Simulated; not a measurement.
AlAs: band-structure calculation

The run: band-structure calculation of AlAs (2 atoms in the cell). Method and program: DFT, r2SCAN, PAW with the program's default frozen-core files, scalar-relativistic, no spin polarisation.

It belongs to a series of runs on one base structure; here: functional r2scan, PAW files.

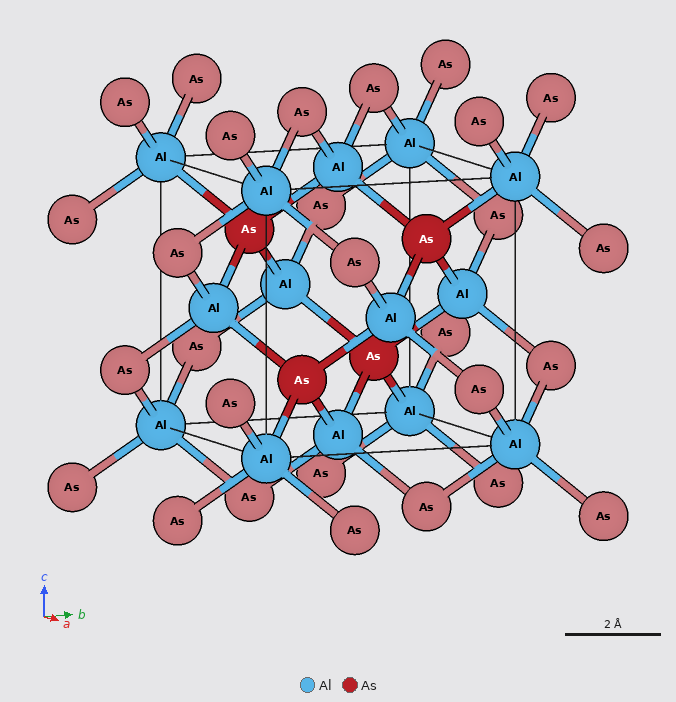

Figure 1. The structure (ball-and-stick view of the cell 4 times as large as that of the calculation, set on its symmetry axes, seen slightly off an axis; neighbours outside the cell are drawn fainter). Near neighbours in the crystal (not all of them lie inside the picture): Al has 4 As at 2.48 Å; As has 4 Al at 2.48 Å.

**The input**
```yaml
crystal:
  lattice:
    - [0.0, 2.8642566532, 2.8642566532]
    - [2.8642566532, 0.0, 2.8642566532]
    - [2.8642566532, 2.8642566532, 0.0]
  atoms:
    - { symbol: Al, position: [0.0, 0.0, 0.0] }
    - { symbol: As, position: [0.25, 0.25, 0.25] }
kpoints:
  mp_grid: { grid: [11, 11, 11] }
  band_path:
    path:
      - [0.0, 0.0, 0.0]
      - [-0.5, -0.5, 0.0]
      - [-0.375, -0.375, 0.25]
      - [-0.375, 0.0, 0.375]
      - [0.0, 0.0, 0.0]
      - [0.0, 0.0, 0.5]
      - [-0.5, -0.25, 0.25]
      - [-0.5, -0.5, 0.0]
    npoints: 5
scf:
  occupations: { method: fermi_dirac, width: 0.08 }
hamiltonian:
  xc: r2scan
  pseudopotentials: { kind: paw }
output:
  forces: true
  stress: true
  eigenvalues: true
  efg: { contact_densities: true }
```

Run on 1 thread of an x86-64 CPU, shared host.

**Log**
```
Engine: dft, x86_64-unknown-linux-gnu
Pseudopotentials: kind: paw
Pseudopotential: Al, paw, valence charge 3, recommended cutoff 500 eV (meta_gga), Al.paw
Pseudopotential: As, paw, valence charge 15, recommended cutoff 500 eV (meta_gga), As.paw
Functional definition: r2SCAN
  parameter k0 = 0.174
  parameter k1 = 0.065
  parameter a1 = 4.9479
  exchange = r2scan_x(k0 = k0, k1 = k1, a1 = a1)
  correlation = r2scan_c
Crystal: 2 atoms, lattice volume = 46.997 Å³
Basis set: ecut = 500 eV, 1243 PW (Γ), exchange–correlation on 120×120×120 points (64 copies of the dense FFT grid, shifted against one another)
Bands: 13, of which v1, the nominal top of the filled ones, is band 9 counted from 1 (8 counted from 0)
Symmetry: 24 space group operations
Space group: F-43m (ITA 216), of the structure as read, at distance tolerance 3.6e-5 Å
k-points: 56 of 1331 (time reversal used)
Non-local potential: Al, projectors of the file, l = 0: 2, l = 1: 2, l = 2: 1
Non-local potential: As, projectors of the file, l = 0: 2, l = 1: 2, l = 2: 3, l = 3: 1
PAW form: soft (Blöchl's): semilocal exchange-correlation on the pseudo side does not see the compensation charge
PAW frozen core: Al, regenerated for the run's functional (the file was generated under x = pbe(κ = 0.804, μ = 0.2195149727645171), c = pbe(β = 0.06672455060314922))
PAW frozen core: As, regenerated for the run's functional (the file was generated under x = pbe(κ = 0.804, μ = 0.2195149727645171), c = pbe(β = 0.06672455060314922))
PAW one-centre angular grid: Al, 302 points (default); XC on 160 Gauss nodes
PAW one-centre angular grid: As, 590 points (default); XC on 160 Gauss nodes
Initial density: superposition of atomic densities (neutral atoms: chi_scale 0, normalization atom), corrected by the library's trained network
Initial wavefunctions: pseudopotential atomic-orbital guess
Functional: x = r2scan, c = r2scan; τ floored in thin density (d = 2e-4 eV/Å³)
SCF iter   1: F=—  HF=-5406.218446 eV  |F-HF|=—  |Δ(HF+E_count)|=         —  Δρ=3.08e-3  dr2=8.99e-3  dr2_τ=7.99e-3  ethr=1.77e-3  ⟨swp⟩=5.3  Hψ=4391  notcnv=0
preconditioner: auto → none  [insulator: Δε(μ)=1.894 eV  Ē_g=10.404 eV  σ=0.080 eV  W_gap=1.00  n_scr=14 (ndim 8)  ℏωp=15.3 eV  f_vac=0.008  D(μ)=0.00/eV (n_scr^D=0)  ε∞_Penn≈3.2]
SCF iter   2: F=—  HF=-5406.237024 eV  |F-HF|=—  |Δ(HF+E_count)|=   1.86e-2  Δρ=1.47e-3  dr2=1.02e-3  dr2_τ=2.75e-5  ethr=4.99e-5  ⟨swp⟩=2.0  Hψ=1904  notcnv=0
SCF iter   3: F=—  HF=-5406.236971 eV  |F-HF|=—  |Δ(HF+E_count)|=   5.34e-5  Δρ=6.91e-4  dr2=1.76e-4  dr2_τ=2.70e-6  ethr=5.65e-6  ⟨swp⟩=2.0  Hψ=1233  notcnv=0
SCF iter   4: F=—  HF=-5406.237013 eV  |F-HF|=—  |Δ(HF+E_count)|=   4.16e-5  Δρ=1.11e-4  dr2=3.34e-6  dr2_τ=5.25e-8  ethr=9.80e-7  ⟨swp⟩=2.0  Hψ=898  notcnv=0
SCF iter   5: F=—  HF=-5406.237014 eV  |F-HF|=—  |Δ(HF+E_count)|=   1.71e-6  Δρ=1.74e-5  dr2=1.15e-7  dr2_τ=7.53e-10  ethr=1.86e-8  ⟨swp⟩=2.8  Hψ=1260  notcnv=0
SCF iter   6: F=-5406.237014 eV  HF=-5406.237014 eV  |F-HF|=3.89e-9  |Δ(HF+E_count)|=   6.37e-8  Δρ=4.09e-6  dr2=4.32e-9  dr2_τ=1.65e-10  ethr=5.56e-10  ⟨swp⟩=5.1  Hψ=3231  notcnv=0
SCF 1 converged in 6 iterations: F = -5406.237014 eV  dr2 = 4.32e-9
  greatest PAW one-centre occupation: 0.999 electrons in one spin orbital (limit 2), on the As atom at site 1 (counted from 0), in its partial waves of l = 2
NSCF: frozen V_eff on 36 k-points
SCF converged after 6 iterations
Free energy (F): -5406.237014 eV
Harris-Foulkes:  -5406.237014 eV  (|F-HF|=3.89e-9)
Internal energy: -5406.237014 eV  (E = F + TS)
E sigma→0 (E₀):  -5406.237014 eV
Entropy (-TS):   -0.000000 eV (-0.000 meV/atom)
Fermi energy:    6.747636 eV
--- Per-component energies (eV) ---
  E_band       = -283.392633
  E_kinetic    = 126.037068
  E_local      = -2143.149244  (includes V_loc(G=0)·N_el)
  E_nonlocal   = -660.289336
  E_hartree    = 1143.883397
  E_xc         = -110.847023
  E_vxc        = -115.177514  (∫ρ·V_xc dr)
  E_paw        = -2321.232766  (= ΣΔE_a)
  E_vpaw       = 215.877683  (= ΣTr[D̂ρ^β])
  E_aug_tail   = -0.000007  (compensation charges beyond the density's cutoff)
  E_vtau       = 5.540165  (kinetic-family band-sum trace: ∫τ·v_τ [+ j·A + Jᵃ·Aᵃ] dr)
  E_ewald      = -1439.121587
  E_core_change = -1.517516  (= ΣΔE_core)
  E_smearing   = -0.000000  (= −TS)
  E_closure    = 0.000000  (closes the sum)
  Σ components = -5406.237014   (vs F -5406.237014, Δ=0.00e0)
--- Forces (eV/Å), atoms counted from 1 ---
  atom   1  Al     0.00000000     0.00000000    -0.00000000
  atom   2  As    -0.00000000    -0.00000000     0.00000000
  max |Σ_I F_I| component: 1.58e-16 eV/Å
--- Stress (GPa, compression-positive) ---
       -1.908763       0.000000      -0.000000
        0.000000      -1.908763       0.000000
       -0.000000       0.000000      -1.908763
  P = ⅓ Tr σ = -1.9088 GPa (-19.088 kbar)
--- PAW observables at the nuclei: V_zz in 10²¹ V/m², potentials from the cell's mean, atoms counted from 1 ---
  atom   1  Al V_zz =    +0.000000   η = 0.0000   by run symmetry: forbidden
            electrostatic potential = -1226.335567 V   contact ρ = 10066.652778 e/Å³
  atom   2  As V_zz =    +0.000000   η = 0.0000   by run symmetry: forbidden
            electrostatic potential = -4513.457756 V   contact ρ = 235281.942055 e/Å³
--- Band table (eV; the first three rows and the last of 56) ---
  k-point 0: bands = ["-29.1926", "-29.1926", "-29.1926", "-29.1806", "-29.1806", "-6.3469", "5.7720", "5.7720", "5.7720", "8.1773", "10.4274", "10.4274", "10.4274"]
  k-point 1: bands = ["-29.1925", "-29.1925", "-29.1925", "-29.1806", "-29.1806", "-6.2653", "4.9183", "5.6836", "5.6836", "8.7310", "10.5822", "10.5899", "10.5899"]
  k-point 2: bands = ["-29.1925", "-29.1923", "-29.1923", "-29.1805", "-29.1805", "-6.0298", "3.4790", "5.4734", "5.4734", "8.9273", "10.9220", "10.9220", "11.5513"]
  k-point 55: bands = ["-29.1923", "-29.1917", "-29.1907", "-29.1807", "-29.1800", "-4.3964", "0.7010", "2.5348", "3.2482", "10.1072", "11.5799", "12.2744", "12.7114"]
```

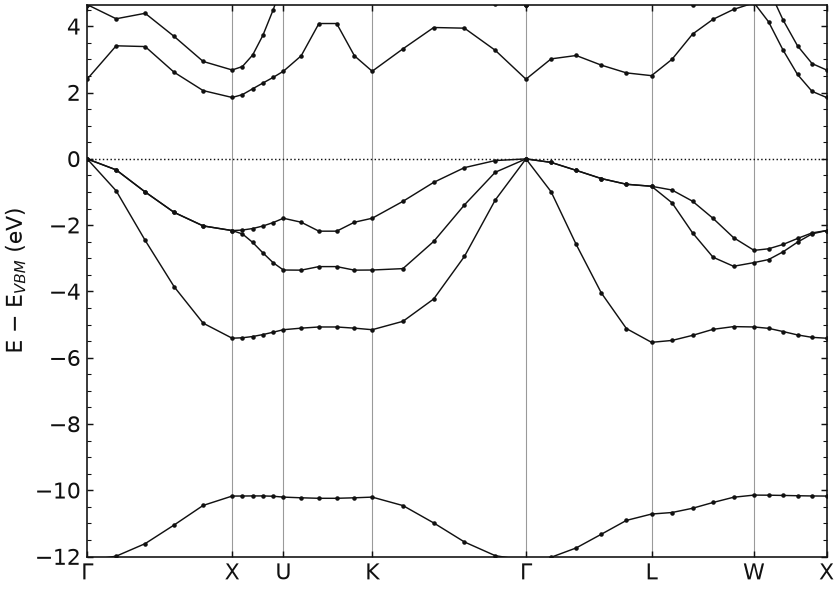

Figure 2. Band structure along Γ–X–U–K–Γ–L–W–X, with energies from the valence-band top. There is a gap of 1.85 eV on this path, indirect, from Γ to X.

**Summary**

| quantity | value |
| --- | --- |
| outcome | converged |
| space group (tolerance 0.01 Å) | F-43m (216) |
| electrons treated | 18 |
| free energy | −5406.2370 eV |
| Fermi energy | 6.748 eV |
| pressure | −1.91 GPa |
| field gradient V_zz (10²¹ V/m²) | zero at all sites |
| electronic character | gap of 1.85 eV |
| largest force (length of the vector) | under 0.001 eV/Å |
| wall time | 5.1 s |
| peak memory | 0.52 GiB |
